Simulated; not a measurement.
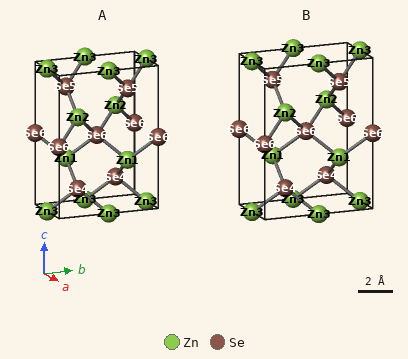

Two geometries of solid ZnSe (a generated structure, set up in C222) (coarse preliminary run), drawn at one scale. One is the start of a relaxation, the other its converged end. The picture is a ball-and-stick view of the conventional cell (2 times the calculation's cell), seen slightly off an axis. Lengths and directions refer to the drawn axes.

Method: DFT PBE, scalar-relativistic, plane waves, PAW. Settings: plane-wave cutoff 420 eV; k-point mesh 6 × 6 × 2; occupations gaussian; smearing width 0.1 eV; no spin polarisation; cell and atoms relaxed; force threshold 0.04 eV/Å; at most 70 steps.

Q: Which of the two is the end point?

A: Structure B is the relaxed one. Over 3 accepted moves (4 points after the start) the energy falls by 214 meV per atom. Largest force component: 0.086 eV/Å at the start, 0.0097 eV/Å at the end. Pressure: 20.67 GPa at the start and −0.07 GPa at the end. The SCF was repeated once at an unchanged geometry on a basis and grid sized afresh for the cell, which shifted the energy by 2.3 meV per atom at most. The largest moves relative to the cell, 0.011 Å, are those of Se4 and Se5. Se5 goes along +c. By element the largest moves are Se 0.011 Å, Zn 0.002 Å. Cell: a 3.698 → 3.980 Å (+7.6 %), b 6.405 → 6.961 Å (+8.7 %), c 8.770 → 9.258 Å (+5.6 %). Volume +23.5 %. Among the contacts that change: Zn1–Se6 2.357 → 2.531 Å, Zn1–Se4 2.357 → 2.524 Å. The space group stays C222 (No. 21). The run took 2.5 min on 1 thread of Intel(R) Xeon(R) Processor @ 2.50GHz (Skylake/Cascade Lake), on a shared host, peak memory 0.46 GiB.
